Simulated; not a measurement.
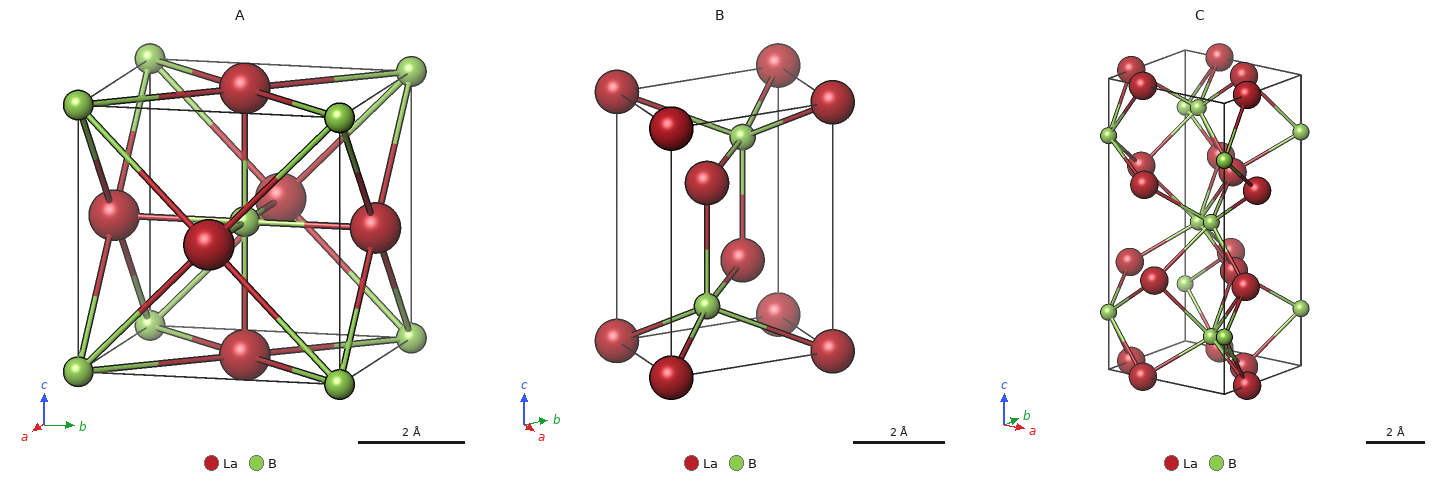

Three structures of La3B2, each relaxed to rest (conventional cells in solid outline, small ones repeated, each panel with its own scale). Method: DFT PBE, scalar-relativistic, plane waves, PAW, without spin polarisation.

Question: Name the structure in each panel.

Answer: A: 5 atoms a cell on a primitive cubic lattice, Pm-3m; B: 5 atoms a cell on a primitive hexagonal lattice, P-3m1; C: 15 atoms a cell on a rhombohedral (trigonal R) lattice, R32.

Question: Which of these is lowest in energy, and how far above it do the others lie?

Answer: B, then C (+110 meV/atom) and A (+400 meV/atom), energies at zero smearing.

Question: Collect the results in a table.

Answer:
| panel | structure | E − E(lowest) (meV/atom) | volume (Å³/atom) | gap (eV) |
| --- | --- | --- | --- | --- |
| B | P-3m1 | 0 | 23.5 | metal |
| C | R32 | 110 | 26.4 | metal |
| A | Pm-3m | 400 | 27.4 | metal |

Some of these may be structure types tried for this composition rather than known phases, and the most stable form need not be among them. Gaps are taken on the k-mesh, the band path or extra points of each run.

Timing: 3 timed runs behind this (PBE cell relaxation; inputs of 5 atoms) took 15 s to 2.6 min of wall time each, on one thread of Arm Neoverse V2 or Intel Xeon Platinum 8375C (Ice Lake). The hosts were shared, so the times are rough. The program was a development build.
